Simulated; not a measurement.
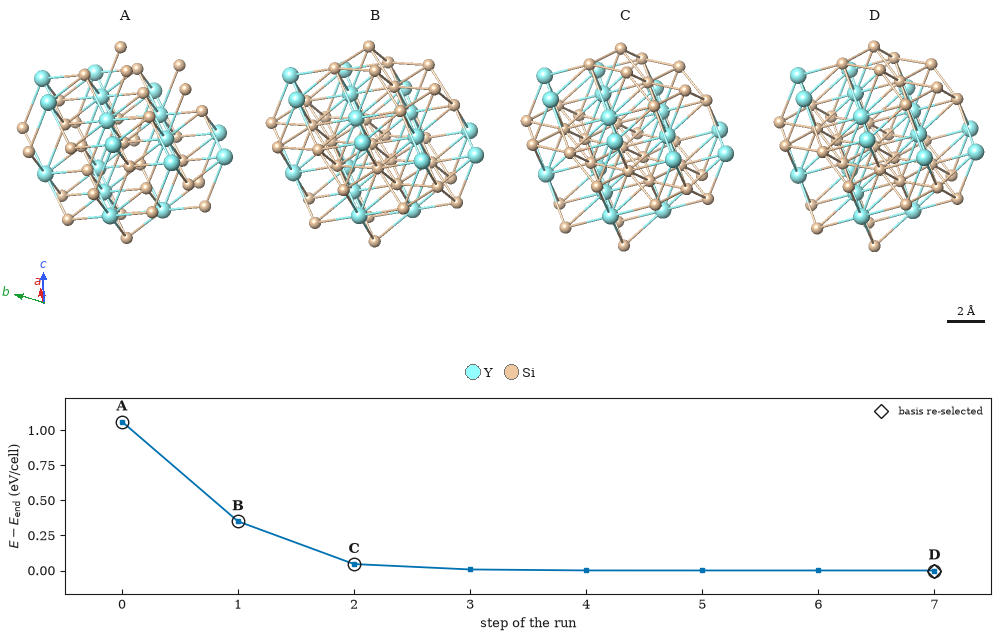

Frames of a relaxation of solid YSi2 (a generated structure, set up in I4/mmm), marked on the history of the run. A ball-and-stick model of the atoms within 5.8 Å of the atom that moves most (axes of the cell of the calculation), seen from a free direction.

The start is a swapped structure.

Level of theory: DFT, PAW plane waves, r2SCAN. Settings: plane-wave cutoff 500 eV; k-point mesh 9 × 9 × 9; occupations fermi dirac; smearing width 0.1 eV; no spin polarisation; cell and atoms relaxed; at most 80 steps.

Question: What happens along the run?

Answer: The largest moves relative to the cell, 0.38 Å, are those of Si atoms. Y stays in place. Cell: a = b 3.475 → 3.389 Å (−2.5 %), c 5.275 → 5.526 Å (+4.8 %), α 70.8° → 72.1°, β 70.8° → 72.1°. Volume +1.5 %. Near-neighbour distances that change, for instance: Si–Si 2.905 → 2.558 Å, Si–Y 2.910 → 3.148 Å, Si–Y 3.109 → 2.937 Å, Y–Y 3.475 → 3.389 Å. Among the angles between lasting bonds that change: Y–Si–Y 115.2° → 99.1°, Y–Si–Y 73.3° → 65.1°, Y–Si–Y 122.4° → 130.4°. The space group stays I4/mmm (No. 139). Over 6 accepted moves (7 points after the start) the energy falls by 1.062 eV per cell of the calculation. Largest force component: 1.9 eV/Å at the start, 0.00029 eV/Å at the end. The pressure goes from 6.48 to 0.00 GPa. The SCF was repeated once at an unchanged geometry on a basis and grid sized afresh for the cell, which shifted the energy by 0.3 meV per cell of the calculation at most. The run took about 50 core-seconds on a shared host. From step 0 to 1: Si atoms move most (0.20 Å), volume +5.6 %, energy −0.711 eV per cell of the calculation. From step 1 to 2: Si atoms move most (0.20 Å), volume −2.5 %, energy −0.305 eV per cell of the calculation. From step 2 to 7: Si atoms move most (0.04 Å), volume −1.5 %, energy −45.9 meV per cell of the calculation.
